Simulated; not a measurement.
GdCo₂Si₂: geometry relaxation (part 1 of 2)

The run: geometry relaxation of GdCo₂Si₂ (I4/mmm, 5 atoms in the cell). Method and program: DFT PBE, scalar-relativistic, plane waves, PAW, spin-polarised.

The structure was built on a prototype by a generator; it need not be a known phase. It belongs to a series of runs on one base structure; here: La -> Gd on all its sites, cell and atoms relaxed. Figures and captions count atoms from 1; the log counts them from 0 in places.

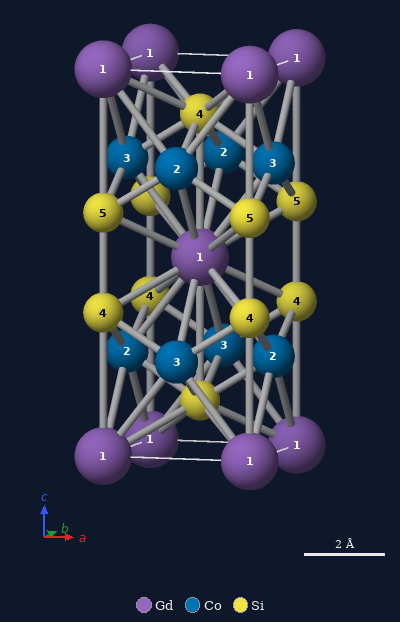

*The input geometry (ball-and-stick view of the cell 2 times as large as that of the calculation, set on its symmetry axes, seen slightly off an axis; atoms are numbered from 1 in the order of the input). An atom can appear more than once, as a periodic image.*

**Input**
```yaml
crystal:
  lattice:
    - [-1.9441227128, 1.9441227128, 4.9233884972]
    - [1.9441227128, -1.9441227128, 4.9233884972]
    - [1.9441227128, 1.9441227128, -4.9233884972]
  atoms:
    - { symbol: Gd, position: [0.0, 0.0, 0.0], spin: 7.66 }
    - { symbol: Co, position: [0.75, 0.25, 0.5] }
    - { symbol: Co, position: [0.25, 0.75, 0.5] }
    - { symbol: Si, position: [0.3706489088, 0.3706489088, 0.0] }
    - { symbol: Si, position: [0.6293510912, 0.6293510912, 0.0] }
basis:
  ecutwfc: 420
kpoints:
  mp_grid: { grid: [12, 12, 12] }
hamiltonian:
  xc: pbe
scf:
  occupations: { method: gaussian, width: 0.05 }
  lower_state_search: "off"
output:
  forces: true
  stress: true
  eigenvalues: true
  populations: true
  hubbard: { sites: [{ species: Gd, l: f }] }
magnetization:
  spin_polarized: true
relax:
  adjacent_minimum: "off"
  f_tol: 0.01
  max_steps: 50
  cell: { stress_tol: 0.1 }
```

Hardware: 8 threads of Arm Neoverse V2, 24 GiB of memory available, shared host.

Launched with:
```bash
dft run input.yaml --threads 8 --pin off --max-ram 14336MiB --backend cpu --events-out ev --progress --plain --runs-dir out
```

**Output**
```
basis.fft_grid_basis auto: the FFT boxes are laid along the combinations [[1, 0, 1], [0, 1, 1], [0, 0, 1]] of the cell's own vectors, 3.888, 3.888 and 5.639 Å long. The dense box has 27×27×40 points. Along the cell's own vectors, as sized, it would have 40×40×40, 2.19 times as many. Of the 16 symmetry operations that the crystal satisfies within crystal.symmetry.tolerance (time reversal apart; of a slab, those that keep its plane) the dense box along the cell's own vectors carries 16, and the one as laid loses 12 of those. basis.fft_grid_basis: typed keeps the cell's own vectors: state it where this run's energies or levels are differenced outside the engine with another run's, or held beside a run that keeps those vectors.
Gd: projections on atomic orbitals take those of the free atom [Kr 4d10] 4f7 5s2 5p6 5d1 6s2, of charge +0.00 (hamiltonian.pseudopotentials.projection_atoms); the dataset's partial waves leave at most 2.5e-4 of an orbital's norm unspanned inside its sphere
Engine: dft, aarch64-unknown-linux-gnu
Pseudopotentials: kind: paw
Pseudopotential: Gd, paw, valence charge 18, recommended cutoff 420 eV (normal), Gd.paw
Pseudopotential: Co, paw, valence charge 17, recommended cutoff 420 eV (normal), Co.paw
Pseudopotential: Si, paw, valence charge 4, recommended cutoff 420 eV (normal), Si.paw
Functional definition: PBE
  parameter kappa = 0.804
  parameter beta = 0.06672455060314922
  exchange = pbe_x(kappa = kappa, mu = beta*pi^2/3)
  correlation = pbe_c(beta = beta)
Crystal: 5 atoms, lattice volume = 74.434 Å³
Basis set: ecut = 420 eV, 1469 PW (Γ), FFT grids on a1+a3, a2+a3, a3, exchange–correlation on 54×54×80 points (8 copies of the dense FFT grid, shifted against one another)
Bands: 41, of which v1, the nominal top of the filled ones, is band 30 counted from 1 (29 counted from 0)
Symmetry: 16 space group operations
Space group: I4/mmm (ITA 139), of the structure as read, at distance tolerance 4.2e-5 Å
Magnetic group: BNS 139.531 (UNI 1191), of the structure as read, at distance tolerance 4.2e-5 Å
k-points: 163 of 1728
Non-local potential: Gd, projectors of the file, l = 0: 3, l = 1: 2, l = 2: 2, l = 3: 3
Non-local potential: Co, projectors of the file, l = 0: 3, l = 1: 2, l = 2: 3, l = 3: 1
Non-local potential: Si, projectors of the file, l = 0: 2, l = 1: 2, l = 2: 2
PAW form: soft (Blöchl's): semilocal exchange-correlation on the pseudo side does not see the compensation charge
PAW one-centre angular grid: Gd, 590 points (default); XC on 64 Gauss nodes
PAW one-centre angular grid: Co, 590 points (default); XC on 64 Gauss nodes
PAW one-centre angular grid: Si, 110 points (default); XC on 64 Gauss nodes
Initial density: superposition of atomic densities (chi_scale 0.1, normalization cell, long waves kept (reshape's long-wave potential 0.00 eV rms))
Starting moments: Σ|m| = 7.66 μB on 1 of 5 sites
Initial wavefunctions: pseudopotential atomic-orbital guess
Functional: x = pbe(κ = 0.804, μ = 0.2195149727645171), c = pbe(β = 0.06672455060314922)
SCF iter   1: F=—  HF=-20858.217005 eV  |F-HF|=—  |Δ(HF+E_count)|=         —  Δρ=1.81e-1 (↑1.59e-1 ↓1.81e-1)  dr2=8.02e0  dr2_m=1.66e1  M=7.251 μB ∫|m|=7.462 μB  β_m=1.00  ethr=3.10e-3  ⟨swp⟩=6.1  Hψ=51428  notcnv=0  defer=19
preconditioner: auto → Kerker (q_TF=auto, 2.632 Å⁻¹)  [metal: Δε(μ)=0.018 eV  Ē_g=8.060 eV  σ=0.050 eV  W_gap=0.19  n_scr=32 (ndim 8)  ℏωp=27.9 eV  f_vac=0.000  D(μ)=2.35/eV (n_scr^D=14)]
spin=Collinear: Kerker preconditioning applied to the charge; magnetization (m = ρ↑ − ρ↓) channel mixes plain (no charge-response kernel on spin).
SCF iter   2: F=—  HF=-20854.953080 eV  |F-HF|=—  |Δ(HF+E_count)|=    3.26e0  Δρ=4.25e-2 (↑3.99e-2 ↓4.25e-2)  dr2=4.06e0  dr2_m=1.87e-1  M=7.191 μB ∫|m|=7.265 μB  β_m=0.30  ethr=3.10e-3  ⟨swp⟩=3.0  Hψ=29967  notcnv=0  defer=1111
SCF iter   3: F=—  HF=-20857.734766 eV  |F-HF|=—  |Δ(HF+E_count)|=    2.78e0  Δρ=1.93e-2 (↑1.45e-2 ↓1.93e-2)  dr2=3.61e-1  dr2_m=5.12e-2  M=7.048 μB ∫|m|=7.155 μB  β_m=0.30  ethr=3.10e-3  ⟨swp⟩=2.2  Hψ=22645  notcnv=0  defer=1077
SCF iter   4: F=—  HF=-20859.053630 eV  |F-HF|=—  |Δ(HF+E_count)|=    1.32e0  Δρ=1.63e-2 (↑1.31e-2 ↓1.63e-2)  dr2=5.49e-1  dr2_m=4.99e-2  M=7.103 μB ∫|m|=7.198 μB  β_m=1.00  ethr=6.01e-4  ⟨swp⟩=2.5  Hψ=23794  notcnv=0  defer=1079
SCF iter   5: F=—  HF=-20859.506557 eV  |F-HF|=—  |Δ(HF+E_count)|=   4.53e-1  Δρ=8.82e-3 (↑8.82e-3 ↓7.97e-3)  dr2=1.94e-1  dr2_m=2.65e-4  M=7.072 μB ∫|m|=7.155 μB  β_m=0.30  ethr=6.01e-4  ⟨swp⟩=2.7  Hψ=20974  notcnv=0  defer=1083
SCF iter   6: F=—  HF=-20859.830859 eV  |F-HF|=—  |Δ(HF+E_count)|=   3.24e-1  Δρ=4.64e-3 (↑2.24e-3 ↓4.64e-3)  dr2=2.00e-2  dr2_m=1.71e-3  M=7.047 μB ∫|m|=7.129 μB  β_m=0.30  ethr=3.24e-4  ⟨swp⟩=2.4  Hψ=21024  notcnv=0  defer=1075
SCF iter   7: F=—  HF=-20860.012442 eV  |F-HF|=—  |Δ(HF+E_count)|=   1.82e-1  Δρ=4.18e-3 (↑2.69e-3 ↓4.18e-3)  dr2=2.27e-2  dr2_m=1.11e-3  M=7.055 μB ∫|m|=7.136 μB  β_m=0.30  ethr=3.34e-5  ⟨swp⟩=2.5  Hψ=24084  notcnv=0  defer=1071
SCF iter   8: F=—  HF=-20860.096994 eV  |F-HF|=—  |Δ(HF+E_count)|=   8.46e-2  Δρ=1.80e-3 (↑8.74e-4 ↓1.80e-3)  dr2=2.99e-3  dr2_m=6.77e-4  M=7.063 μB ∫|m|=7.143 μB  β_m=1.00  ethr=3.34e-5  ⟨swp⟩=2.3  Hψ=22195  notcnv=0  defer=1071
SCF iter   9: F=—  HF=-20860.139292 eV  |F-HF|=—  |Δ(HF+E_count)|=   4.23e-2  Δρ=8.76e-4 (↑4.53e-4 ↓8.76e-4)  dr2=1.27e-3  dr2_m=4.16e-5  M=7.062 μB ∫|m|=7.141 μB  β_m=0.30  ethr=4.98e-6  ⟨swp⟩=2.0  Hψ=19474  notcnv=0  defer=1071
SCF iter  10: F=—  HF=-20860.159745 eV  |F-HF|=—  |Δ(HF+E_count)|=   2.05e-2  Δρ=1.09e-3 (↑1.09e-3 ↓6.71e-4)  dr2=1.55e-3  dr2_m=5.63e-5  M=7.068 μB ∫|m|=7.146 μB  β_m=1.00  ethr=2.11e-6  ⟨swp⟩=2.0  Hψ=20974  notcnv=0  defer=1071
SCF iter  11: F=—  HF=-20860.170363 eV  |F-HF|=—  |Δ(HF+E_count)|=   1.06e-2  Δρ=6.19e-4 (↑6.19e-4 ↓3.52e-4)  dr2=5.81e-4  dr2_m=1.51e-5  M=7.070 μB ∫|m|=7.147 μB  β_m=1.00  ethr=2.11e-6  ⟨swp⟩=2.0  Hψ=15615  notcnv=0  defer=1069
SCF iter  12: F=—  HF=-20860.175704 eV  |F-HF|=—  |Δ(HF+E_count)|=   5.34e-3  Δρ=3.06e-4 (↑1.91e-4 ↓3.06e-4)  dr2=9.29e-5  dr2_m=1.26e-5  M=7.072 μB ∫|m|=7.150 μB  β_m=0.30  ethr=9.69e-7  ⟨swp⟩=2.0  Hψ=19335  notcnv=0  defer=1069
Mixer restart at iter 12: flushing history
spin-set hold released at iteration 12 (site moments contracting): the magnetisation degrees of freedom join the quasi-Newton model from the next iteration; the mixer history was flushed
SCF iter  13: F=—  HF=-20860.178389 eV  |F-HF|=—  |Δ(HF+E_count)|=   2.68e-3  Δρ=2.30e-4 (↑2.30e-4 ↓1.66e-4)  dr2=1.44e-5  dr2_m=2.20e-5  M=7.073 μB ∫|m|=7.152 μB  β_m=0.65  ethr=1.55e-7  ⟨swp⟩=2.2  Hψ=18370  notcnv=0  defer=1069
SCF iter  14: F=—  HF=-20860.181436 eV  |F-HF|=—  |Δ(HF+E_count)|=   3.05e-3  Δρ=1.45e-3 (↑1.03e-3 ↓1.45e-3)  dr2=3.22e-3  dr2_m=3.75e-5  M=7.079 μB ∫|m|=7.160 μB  β_m=0.47  ethr=2.40e-8  ⟨swp⟩=3.2  Hψ=30093  notcnv=0  defer=1070
SCF iter  15: F=—  HF=-20860.181144 eV  |F-HF|=—  |Δ(HF+E_count)|=   2.92e-4  Δρ=4.49e-4 (↑4.49e-4 ↓1.23e-4)  dr2=1.39e-4  dr2_m=3.80e-5  M=7.081 μB ∫|m|=7.161 μB  β_m=0.57  ethr=2.40e-8  ⟨swp⟩=3.0  Hψ=27248  notcnv=0  defer=1070
SCF iter  16: F=—  HF=-20860.181142 eV  |F-HF|=—  |Δ(HF+E_count)|=   2.10e-6  Δρ=2.25e-4 (↑2.25e-4 ↓1.71e-4)  dr2=2.15e-6  dr2_m=2.65e-5  M=7.082 μB ∫|m|=7.162 μB  β_m=0.78  ethr=2.40e-8  ⟨swp⟩=2.0  Hψ=19606  notcnv=0  defer=1070
SCF iter  17: F=—  HF=-20860.181149 eV  |F-HF|=—  |Δ(HF+E_count)|=   7.27e-6  Δρ=1.48e-4 (↑6.49e-5 ↓1.48e-4)  dr2=5.20e-6  dr2_m=7.13e-6  M=7.086 μB ∫|m|=7.168 μB  β_m=0.89  ethr=3.59e-9  ⟨swp⟩=2.7  Hψ=23202  notcnv=0  defer=1070
SCF iter  18: F=—  HF=-20860.181153 eV  |F-HF|=—  |Δ(HF+E_count)|=   3.55e-6  Δρ=1.33e-4 (↑6.43e-5 ↓1.33e-4)  dr2=2.53e-5  dr2_m=9.03e-7  M=7.088 μB ∫|m|=7.171 μB  β_m=0.88  ethr=3.59e-9  ⟨swp⟩=2.1  Hψ=20594  notcnv=0  defer=1070
SCF iter  19: F=—  HF=-20860.181151 eV  |F-HF|=—  |Δ(HF+E_count)|=   1.97e-6  Δρ=2.17e-5 (↑2.17e-5 ↓1.60e-5)  dr2=7.27e-7  dr2_m=3.33e-8  M=7.089 μB ∫|m|=7.173 μB  β_m=0.94  ethr=3.59e-9  ⟨swp⟩=2.0  Hψ=20773  notcnv=0  defer=1070
SCF iter  20: F=—  HF=-20860.181151 eV  |F-HF|=—  |Δ(HF+E_count)|=   7.24e-8  Δρ=7.71e-6 (↑5.87e-6 ↓7.71e-6)  dr2=1.10e-7  dr2_m=2.17e-9  M=7.090 μB ∫|m|=7.173 μB  β_m=0.97  ethr=1.21e-9  ⟨swp⟩=2.0  Hψ=14783  notcnv=0  defer=1070
iter 21 did not close the SCF: its close was put off until two iterations running show no level that it waits for move by more than its bar (scf_convergence_deferred on its scf_iter line)
SCF iter  21: F=-20860.181151 eV  HF=-20860.181151 eV  |F-HF|=5.11e-8  |Δ(HF+E_count)|=   2.29e-9  Δρ=5.01e-6 (↑4.94e-6 ↓5.01e-6)  dr2=5.49e-8  dr2_m=2.04e-11  M=7.090 μB ∫|m|=7.173 μB  β_m=0.99  ethr=1.67e-10  ⟨swp⟩=10.7  Hψ=55392  notcnv=0
iter 22 did not close the SCF: its close was put off until two iterations running show no level that it waits for move by more than its bar (scf_convergence_deferred on its scf_iter line)
SCF iter  22: F=-20860.181151 eV  HF=-20860.181151 eV  |F-HF|=7.86e-9  |Δ(HF+E_count)|=   3.64e-9  Δρ=2.01e-6 (↑1.88e-6 ↓2.01e-6)  dr2=7.56e-9  dr2_m=5.71e-12  M=7.090 μB ∫|m|=7.173 μB  β_m=0.83  ethr=9.14e-11  ⟨swp⟩=2.1  Hψ=36741  notcnv=0
SCF iter  23: F=-20860.181151 eV  HF=-20860.181151 eV  |F-HF|=1.28e-9  |Δ(HF+E_count)|=  7.17e-10  Δρ=8.03e-7 (↑8.03e-7 ↓7.39e-7)  dr2=1.33e-9  dr2_m=3.21e-12  M=7.090 μB ∫|m|=7.173 μB  ethr=1.26e-11  ⟨swp⟩=2.0  Hψ=36261  notcnv=0
SCF 1 converged in 23 iterations: F = -20860.181151 eV  dr2 = 1.33e-9
  greatest PAW one-centre occupation: 1.000 electrons in one spin orbital (limit 2), on the Co atom at site 2 (counted from 0), in its partial waves of l = 0
relax step   1: F+E_penalty+E_count = -20860.18115064 eV  Δ(F+E_penalty+E_count) = +0.000e0 eV  max|allowed force component| = 1.950e-3 eV/Å  Δτ_max = 0.0000 Å  P = -0.051 GPa  Ω = 74.434 Å³  (23 SCF iters, dr2 threshold 1.00e-7 eV, accepted)
Crystal: 5 atoms, lattice volume = 74.404 Å³
Initial density: handed on by an earlier stage of this run
Starting moments: Σ|m| = 7.66 μB on 1 of 5 sites; this step starts from the density that it was given
Initial wavefunctions: those handed on with the density
iter 1 solved again at ethr=7.81e-9 eV; its pass at ethr=3.10e-3 eV (dr2=4.69e-6 eV) is discarded
SCF iter   1: F=—  HF=-20860.181199 eV  |F-HF|=—  |Δ(HF+E_count)|=         —  Δρ=1.53e-4 (↑1.22e-4 ↓1.53e-4)  dr2=5.10e-6  dr2_m=1.17e-5  M=7.090 μB ∫|m|=7.174 μB  β_m=0.30  ethr=7.81e-9  ⟨swp⟩=3.0  Hψ=70172  notcnv=0
preconditioner: auto → Kerker (q_TF=auto, 2.632 Å⁻¹)  [metal: Δε(μ)=0.004 eV  Ē_g=8.391 eV  σ=0.050 eV  W_gap=0.04  n_scr=32 (ndim 8)  ℏωp=27.9 eV  f_vac=0.000  D(μ)=2.97/eV (n_scr^D=32)]
spin=Collinear: Kerker preconditioning applied to the charge; magnetization (m = ρ↑ − ρ↓) channel mixes plain (no charge-response kernel on spin).
SCF iter   2: F=—  HF=-20860.181201 eV  |F-HF|=—  |Δ(HF+E_count)|=   2.27e-6  Δρ=1.07e-4 (↑8.97e-5 ↓1.07e-4)  dr2=2.08e-6  dr2_m=6.09e-6  M=7.090 μB ∫|m|=7.173 μB  β_m=0.62  ethr=7.81e-9  ⟨swp⟩=1.5  Hψ=15672  notcnv=0
SCF iter   3: F=—  HF=-20860.181205 eV  |F-HF|=—  |Δ(HF+E_count)|=   3.55e-6  Δρ=4.79e-5 (↑4.79e-5 ↓3.56e-5)  dr2=4.49e-6  dr2_m=2.31e-7  M=7.091 μB ∫|m|=7.174 μB  β_m=0.52  ethr=3.47e-9  ⟨swp⟩=2.0  Hψ=20524  notcnv=0
SCF iter   4: F=—  HF=-20860.181204 eV  |F-HF|=—  |Δ(HF+E_count)|=   4.27e-7  Δρ=3.65e-5 (↑1.46e-5 ↓3.65e-5)  dr2=1.23e-6  dr2_m=9.62e-8  M=7.091 μB ∫|m|=7.174 μB  β_m=0.45  ethr=3.47e-9  ⟨swp⟩=2.0  Hψ=18985  notcnv=0
SCF iter   5: F=—  HF=-20860.181204 eV  |F-HF|=—  |Δ(HF+E_count)|=   9.62e-8  Δρ=1.23e-5 (↑1.23e-5 ↓1.03e-5)  dr2=5.08e-8  dr2_m=7.94e-8  M=7.091 μB ∫|m|=7.174 μB  β_m=0.72  ethr=1.13e-10  ⟨swp⟩=3.8  Hψ=50723  notcnv=0
SCF iter   6: F=—  HF=-20860.181204 eV  |F-HF|=—  |Δ(HF+E_count)|=   3.63e-8  Δρ=1.20e-5 (↑3.57e-6 ↓1.20e-5)  dr2=8.18e-8  dr2_m=2.42e-8  M=7.091 μB ∫|m|=7.174 μB  β_m=0.79  ethr=8.46e-11  ⟨swp⟩=4.5  Hψ=44777  notcnv=0
SCF iter   7: F=-20860.181204 eV  HF=-20860.181204 eV  |F-HF|=2.44e-9  |Δ(HF+E_count)|=   2.59e-9  Δρ=3.19e-6 (↑1.49e-6 ↓3.19e-6)  dr2=2.76e-9  dr2_m=3.37e-9  M=7.091 μB ∫|m|=7.174 μB  ethr=8.46e-11  ⟨swp⟩=2.9  Hψ=44627  notcnv=0
SCF 2 converged in 7 iterations: F = -20860.181204 eV  dr2 = 2.76e-9
relax step   2: F+E_penalty+E_count = -20860.18120412 eV  Δ(F+E_penalty+E_count) = -5.347e-5 eV  max|allowed force component| = 3.508e-3 eV/Å  Δτ_max = 0.0000 Å  P = +0.004 GPa  Ω = 74.404 Å³  energy of the carried Pulay correction = +1.462e-5 eV  (7 SCF iters, dr2 threshold 6.78e-8 eV, accepted)
Initial wavefunctions: pseudopotential atomic-orbital guess (no wavefunctions were taken with the density)
iter 1 solved again at ethr=3.90e-7 eV; its pass at ethr=3.10e-3 eV (dr2=2.34e-4 eV) is discarded
```

Timing: the PBE cell relaxation behind this (5 atoms in its input) took 34 s of wall time on 8 threads of Arm Neoverse V2. The machine was shared with other jobs. The program was a development build.
